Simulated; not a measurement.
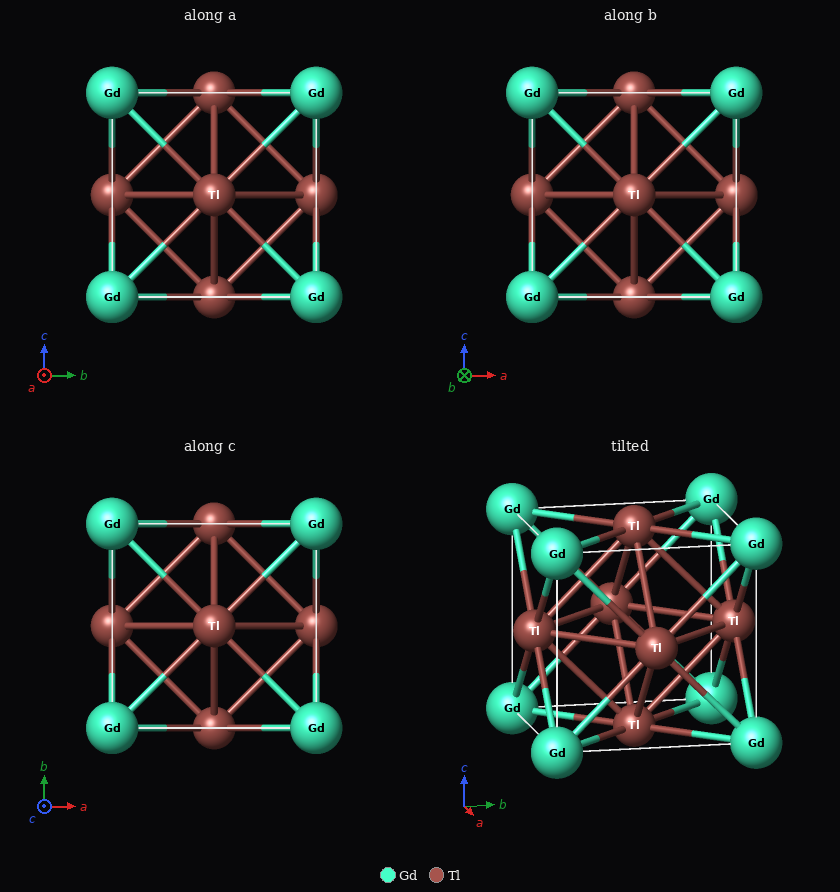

Crystal structure, ball-and-stick style, seen along the a axis, along the b axis, along the c axis and slightly off an axis. The wireframe shows the conventional unit cell.

Lattice parameters: a = 4.837 Å, b = 4.837 Å, c = 4.837 Å, α = 90.00°, β = 90.00°, γ = 90.00°. Put a along x and b in the xy plane.

Q: From the views, write a POSCAR file.

A:
```
Gd Tl
1.0
     4.837    0.000    0.000
     0.000    4.837    0.000
     0.000    0.000    4.837
Gd Tl
1 3
Direct
  0.0000 0.0000 0.0000
  0.0000 0.5000 0.5000
  0.5000 0.5000 0.0000
  0.5000 0.0000 0.5000
```

The cell started as a structure type known for this compound. The cell was then strained or its atoms displaced on purpose. It was relaxed at fixed volume with DFT PBE+U, scalar-relativistic, plane waves, PAW.

The PBE+U fixed-volume relaxation behind this (8 atoms in its input) took 45 s on 2 threads of Arm Neoverse V2, with a peak memory of 1.1 GiB. The host was shared, and the program was a development build.
